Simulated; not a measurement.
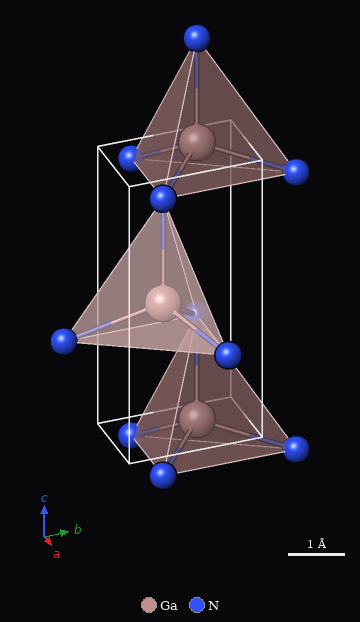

*The input geometry (polyhedral view of the cell of the calculation, seen slightly off an axis; polyhedra are completed across the faces of the cell).*

Band-structure calculation, with input and output: GaN (part 1 of 2)

System: GaN (P6₃mc, 4 atoms in the cell).
Method: DFT, HSE06, plane waves, PAW, no spin polarisation (unnamed code).

The structure was built on a prototype by a generator. The geometry comes from this level: r2SCAN (a point of a series of strains). It belongs to a series of runs on one base structure; here: hydrostatic strain -0.5%.

**Input file**
```yaml
crystal:
  lattice:
    - [3.1672336624, 0.0, 0.0]
    - [-1.5836168312, 2.7429048114, 0.0]
    - [0.0, 0.0, 5.1577073312]
  atoms:
    - { symbol: Ga, position: [0.3333333333, 0.6666666667, -0.0008868077] }
    - { symbol: Ga, position: [0.6666666667, 0.3333333333, 0.4991131923] }
    - { symbol: "N", position: [0.3333333333, 0.6666666667, 0.3758868077] }
    - { symbol: "N", position: [0.6666666667, 0.3333333333, 0.8758868077] }
kpoints:
  mp_grid: { grid: [6, 6, 4] }
  band_path:
    path:
      - [0.0, 0.0, 0.0]
      - [0.5, 0.0, 0.0]
      - [0.3333333333, 0.3333333333, 0.0]
      - [0.0, 0.0, 0.5]
      - [0.5, 0.0, 0.5]
      - [0.3333333333, 0.3333333333, 0.5]
      - [-0.005208, 0.0, 0.0]
    npoints: 1
hamiltonian:
  xc: hse06
scf:
  occupations: { method: fixed }
  n_extra_bands: 5
output:
  forces: true
  stress: true
  eigenvalues: true
  write_density: true
  write_potential: true
  elf: true
  volumetric_format: npy
```

Machine: 2 threads of Intel Xeon (Granite Rapids), 10 GiB of memory available, shared host.

Launched with:
```bash
dft run input.yaml --threads 2 --pin off --max-ram 2211MiB --backend cpu --events-out ev --progress --plain --runs-dir out
```

**Output**
```
Warning: output.stress: scf.convergence.dr2_threshold = 1e-7 eV (the SCF's general default) is looser than the 4e-10 eV advised for a printed stress (1e-10 eV for each atom of the cell: 4). What an SCF threshold leaves in a stress goes as its square root, and in the free energy as the threshold itself, and one threshold admits the most on a small cell: of the crystals measured, under no hybrid functional and no lock of the moments, on runs that ended without the residual-converged pass, on stresses that held no estimate of that error, the worst erred by over 100 MPa in a component at 1e-7 eV an atom and by under 5 at 1e-10. Set scf.convergence.dr2_threshold to 4e-10 eV or tighter. The threshold is an SCF's pass mark: one that does not reach it within its budget of iterations ends unconverged, or closes short of it on a stop that the run arms, and scf.convergence.dr2_threshold's page says what that costs each kind of run
Warning: output.stress: scf.exx.energy_threshold = 1e-6 eV is looser than the 4e-8 eV advised for a stress under a hybrid functional (1e-8 eV for each atom of the cell: 4). Every SCF of the exchange loop can meet its threshold on dr2 while the loop round them stops early: no threshold on dr2 bounds what that leaves in the stress. Set scf.exx.energy_threshold to 4e-8 eV or tighter. The threshold is the loop's pass mark: a loop that does not reach it within its budget of cycles ends unconverged, and scf.exx.energy_threshold's page has the law
scf.n_extra_bands = 5 over 18 filled bands (N_el = 36.0): the run solves 23 bands
Engine: dft, x86_64-unknown-linux-gnu
Pseudopotentials: kind: paw
Pseudopotential: Ga, paw, valence charge 13, recommended cutoff 420 eV (normal), Ga.paw
Pseudopotential: N, paw, valence charge 5, recommended cutoff 420 eV (normal), N.paw
Functional definition: HSE06
  parameter a = 0.25
  parameter omega = 0.11/bohr
  exchange = pbe_x - a*pbe_x_sr(omega) + a*exact_x_sr(omega)
  correlation = pbe_c
davidson cushion auto → on  (no smearing: the cushion is to keep the highest requested band from converging to the state above it; pin scf.eigensolver.cushion to override)
Crystal: 4 atoms, lattice volume = 44.807 Å³
Basis set: ecut = 420 eV, 881 PW (Γ), exchange–correlation on 48×48×72 points (8 copies of the dense FFT grid, shifted against one another)
Bands: 23, of which v1, the nominal top of the filled ones, is band 18 counted from 1 (17 counted from 0)
Symmetry: 12 space group operations
Space group: P63mc (ITA 186), of the structure as read, at distance tolerance 3.6e-5 Å
k-points: 21 of 144 (time reversal used)
Non-local potential: Ga, projectors of the file, l = 0: 2, l = 1: 2, l = 2: 3, l = 3: 1
Non-local potential: N, projectors of the file, l = 0: 2, l = 1: 2, l = 2: 1
PAW form: soft (Blöchl's): semilocal exchange-correlation on the pseudo side does not see the compensation charge
PAW frozen core: Ga, regenerated for the run's functional, and the local potential with it (the file was generated under x = pbe(κ = 0.804, μ = 0.2195149727645171), c = pbe(β = 0.06672455060314922))
PAW frozen core: N, regenerated for the run's functional, and the local potential with it (the file was generated under x = pbe(κ = 0.804, μ = 0.2195149727645171), c = pbe(β = 0.06672455060314922))
PAW one-centre angular grid: Ga, 590 points (default); XC on 64 Gauss nodes
PAW one-centre angular grid: N, 110 points (default); XC on 64 Gauss nodes
Initial density: superposition of atomic densities (neutral atoms: chi_scale 0, normalization atom), corrected by the library's trained network
Initial wavefunctions: pseudopotential atomic-orbital guess
Functional: x = pbe(κ = 0.804, μ = 0.2195149727645171), c = pbe(β = 0.06672455060314922), warm-up for x = pbe(κ = 0.804, μ = 0.2195149727645171) + 0.25 (exact − pbe) at short range (hse, ω = 0.20786987370883472 Å⁻¹), c = pbe(β = 0.06672455060314922); HSE06 as pw.x's `hse` composes it (authors' and Libxc's form: `xc: wpbeh`)
SCF iter   1: F=—  HF=-8335.779493 eV  |F-HF|=—  |Δ(HF+E_count)|=         —  Δρ=9.19e-4  dr2=2.04e-4  ethr=1.77e-3  ⟨swp⟩=2.0  Hψ=3306  notcnv=0
preconditioner: auto → none  [insulator: Δε(μ)=2.028 eV  Ē_g=17.355 eV  n_scr=22 (ndim 8)  ℏωp=33.3 eV  f_vac=0.007]
SCF iter   2: F=-8335.779863 eV  HF=-8335.779797 eV  |F-HF|=6.52e-5  |Δ(HF+E_count)|=   3.04e-4  Δρ=4.51e-4  dr2=5.30e-5  ethr=5.67e-7  ⟨swp⟩=5.0  Hψ=1906  notcnv=0  defer=2
SCF 1 stopped early in 2 iterations: F = -8335.779863 eV  dr2 = 5.30e-5
  greatest PAW one-centre occupation: 0.995 electrons in one spin orbital (limit 2), on the Ga atom at site 0 (counted from 0), in its partial waves of l = 2
Initial density: handed on by an earlier stage of this run
Initial wavefunctions: those handed on with the density
Functional: x = pbe(κ = 0.804, μ = 0.2195149727645171) + 0.25 (exact − pbe) at short range (hse, ω = 0.20786987370883472 Å⁻¹), c = pbe(β = 0.06672455060314922); HSE06 as pw.x's `hse` composes it (authors' and Libxc's form: `xc: wpbeh`)
Exchange kernel: α = 0.2500, screened, ω = 0.2079 Å⁻¹, Wigner–Seitz truncation, v(0) = 1043.9954 eV·Å³, q-mesh 6×6×4, nearest image of the exchange supercell L = 19.00 Å, pair-density grid 18×18×30, without the augmentation charges, whose exchange is taken in its separable form by FFT convolution over the k-point mesh (sized by the pseudopotential files, 20×20×36 at the most), smooth part of the exact exchange by density-matrix convolution
Frozen-core exchange: fock
SCF iter   1: F=—  HF=-8336.825405 eV  |F-HF|=—  |Δ(HF+E_count)|=         —  Δρ=1.76e-2  dr2=5.48e-2  ethr=1.47e-6  ⟨swp⟩=7.4  Hψ=2625  notcnv=0
preconditioner: auto → none  [insulator: Δε(μ)=3.268 eV  Ē_g=20.494 eV  n_scr=22 (ndim 8)  ℏωp=33.3 eV  f_vac=0.008]
SCF iter   2: F=—  HF=-8336.798750 eV  |F-HF|=—  |Δ(HF+E_count)|=   2.67e-2  Δρ=4.30e-3  dr2=5.51e-3  ethr=1.47e-6  ⟨swp⟩=4.0  Hψ=2037  notcnv=0
SCF iter   3: F=—  HF=-8336.814044 eV  |F-HF|=—  |Δ(HF+E_count)|=   1.53e-2  Δρ=4.34e-3  dr2=3.06e-3  ethr=1.47e-6  ⟨swp⟩=4.0  Hψ=2025  notcnv=0
SCF iter   4: F=—  HF=-8336.813586 eV  |F-HF|=—  |Δ(HF+E_count)|=   4.58e-4  Δρ=1.46e-3  dr2=4.86e-4  ethr=1.47e-6  ⟨swp⟩=3.0  Hψ=1367  notcnv=0
SCF iter   5: F=—  HF=-8336.813589 eV  |F-HF|=—  |Δ(HF+E_count)|=   3.48e-6  Δρ=3.63e-4  dr2=7.37e-5  ethr=8.68e-7  ⟨swp⟩=3.0  Hψ=1227  notcnv=0
SCF iter   6: F=—  HF=-8336.813868 eV  |F-HF|=—  |Δ(HF+E_count)|=   2.79e-4  Δρ=2.70e-4  dr2=1.33e-5  ethr=1.45e-7  ⟨swp⟩=4.0  Hψ=1697  notcnv=0
iter 7 solved again at ethr=3.50e-10 eV; its pass at ethr=3.56e-8 eV (dr2=1.26e-7 eV) is discarded
SCF iter   7: F=-8336.813858 eV  HF=-8336.813858 eV  |F-HF|=2.12e-7  |Δ(HF+E_count)|=   1.00e-5  Δρ=2.69e-5  dr2=6.56e-7  ethr=3.50e-10  ⟨swp⟩=3.1  Hψ=2569  notcnv=0
SCF 2 stopped early in 7 iterations: F = -8336.813858 eV  dr2 = 6.56e-7
  Residual-converged pass: ⟨swp⟩=2.9  Hψ=1019  notcnv=0  max |occ|·‖R‖ = 6.7e-6 eV (tolerance 6.7e-6 eV)  dr2=6.56e-7  dr2_onsite=3.97e-8  max |Δocc| = 0.0e0
  greatest PAW one-centre occupation: 0.996 electrons in one spin orbital (limit 2), on the Ga atom at site 1 (counted from 0), in its partial waves of l = 2
hybrid outer 1: dexx = +1.758e-2 eV, tail = 5.60e-5 eV
Exchange kernel: α = 0.2500, screened, ω = 0.2079 Å⁻¹, Wigner–Seitz truncation, v(0) = 1043.9954 eV·Å³, q-mesh 6×6×4, nearest image of the exchange supercell L = 19.00 Å, pair-density grid 18×18×30, without the augmentation charges, whose exchange is taken in its separable form by FFT convolution over the k-point mesh (sized by the pseudopotential files, 20×20×36 at the most), smooth part of the exact exchange by density-matrix convolution
Frozen-core exchange: fock
SCF iter   1: F=—  HF=-8336.813278 eV  |F-HF|=—  |Δ(HF+E_count)|=         —  Δρ=1.08e-4  dr2=5.13e-6  ethr=7.77e-7  ⟨swp⟩=3.1  Hψ=1178  notcnv=0
preconditioner: auto → none  [insulator: Δε(μ)=3.313 eV  Ē_g=20.326 eV  n_scr=22 (ndim 8)  ℏωp=33.3 eV  f_vac=0.011]
SCF iter   2: F=—  HF=-8336.813278 eV  |F-HF|=—  |Δ(HF+E_count)|=   4.22e-8  Δρ=1.20e-5  dr2=1.61e-7  ethr=1.36e-8  ⟨swp⟩=4.0  Hψ=1656  notcnv=0
SCF iter   3: F=—  HF=-8336.813279 eV  |F-HF|=—  |Δ(HF+E_count)|=   1.09e-6  Δρ=1.67e-5  dr2=1.06e-7  ethr=1.16e-10  ⟨swp⟩=4.7  Hψ=1831  notcnv=0
SCF iter   4: F=—  HF=-8336.813279 eV  |F-HF|=—  |Δ(HF+E_count)|=   2.35e-8  Δρ=1.97e-6  dr2=2.46e-9  ethr=1.16e-10  ⟨swp⟩=3.1  Hψ=1363  notcnv=0
SCF iter   5: F=-8336.813279 eV  HF=-8336.813279 eV  |F-HF|=1.78e-9  |Δ(HF+E_count)|=   1.74e-8  Δρ=1.82e-6  dr2=1.74e-9  ethr=1.52e-12  ⟨swp⟩=5.5  Hψ=1813  notcnv=0
SCF 3 converged in 5 iterations: F = -8336.813279 eV  dr2 = 1.74e-9
  Residual-converged pass: ⟨swp⟩=2.0  Hψ=953  notcnv=0  max |occ|·‖R‖ = 5.8e-7 eV (tolerance 6.3e-7 eV)  dr2=1.74e-9  dr2_onsite=4.35e-10  max |Δocc| = 0.0e0
```

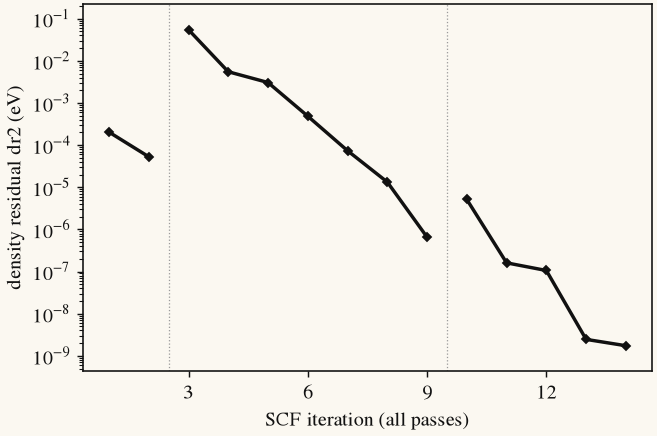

*Convergence of the self-consistent field: density residual dr2 against the SCF iteration. The run starts with a semilocal functional; after that each stretch between dotted lines is one SCF of the hybrid functional between two exact rebuilds of the exchange operator by the outer loop. Early passes are stopped at a loose threshold.*

The passes take 2, 7 and 5 iterations.

```
hybrid outer 2: dexx = +1.075e-6 eV, tail = 3.02e-8 eV, Δε = 3.43e-3 eV (about 9.01e-5 eV left of the loop's levels), ΔF = 4.57e-4 eV/Å (tail 1.72e-4)
the search or the solves at the SCF's close seem to have found levels that the self-consistency loop had missed (the run counts 1). By its estimate they hold under 1e-12 electrons; where the run keeps them, the occupations were computed again with them
NSCF: frozen V_eff on 7 k-points
hybrid SCF converged: 2 outer / 12 inner (+2 warm-up), last move |dexx| = 1.07e-6 eV, tail = 3.02e-8 eV
Stability not checked: this state was not tested for a lower state beside it, because the functional holds exact exchange (a hybrid, or Hartree-Fock), whose exchange loop this test does not read (fock_operator; see scf.lower_state_search)
Free energy (F): -8336.813279 eV
Frozen-core exchange: fock
Harris-Foulkes:  -8336.813279 eV  (|F-HF|=1.78e-9)
Internal energy: -8336.813279 eV  (E = F + TS)
E sigma→0 (E₀):  -8336.813279 eV
Fermi energy:    9.154374 eV
--- Per-component energies (eV) ---
  E_band       = -82.855389
  E_kinetic    = 495.188889
  E_local      = -3880.745307  (includes V_loc(G=0)·N_el)
  E_nonlocal   = 949.830167
  E_hartree    = 1796.178355
  E_xc         = -207.617532
  E_vxc        = -214.928834  (∫ρ·V_xc dr)
  E_exx        = -124.195031  (= α·E_x^exact, valence–valence)
  E_paw        = -4171.530203  (= ΣΔE_a)
  E_vpaw       = -776.166008  (= ΣTr[D̂ρ^β])
  E_aug_tail   = 0.000011  (compensation charges beyond the density's cutoff)
  E_ewald      = -3194.102826
  E_core_change = 0.180199  (= ΣΔE_core)
  E_smearing   = -0.000000  (= −TS)
  E_closure    = -0.000000  (closes the sum)
  Σ components = -8336.813279   (vs F -8336.813279, Δ=0.00e0)
--- Forces (eV/Å), atoms counted from 1 ---
  atom   1  Ga    -0.00000000    -0.00000000    -0.01164628
  atom   2  Ga     0.00000000     0.00000000    -0.01164628
  atom   3  N     -0.00000000    -0.00000000     0.01161532
  atom   4  N      0.00000000     0.00000000     0.01161532
  max |Σ_I F_I| component: 6.19e-5 eV/Å
--- Stress (GPa, compression-positive) ---
        3.191693       0.000000       0.000000
        0.000000       3.191693       0.000000
        0.000000       0.000000       2.753840
  P = ⅓ Tr σ = 3.0457 GPa (30.457 kbar)
--- Band table (eV; the first three rows and the last of 21) ---
```

Time and hardware: the HSE06 single point behind this (4 atoms in its input) took 35 s (wall time) on 2 threads of Intel Xeon 6975P-C (Granite Rapids). The machine was shared, so the time is rough. The unnamed code was a development build.
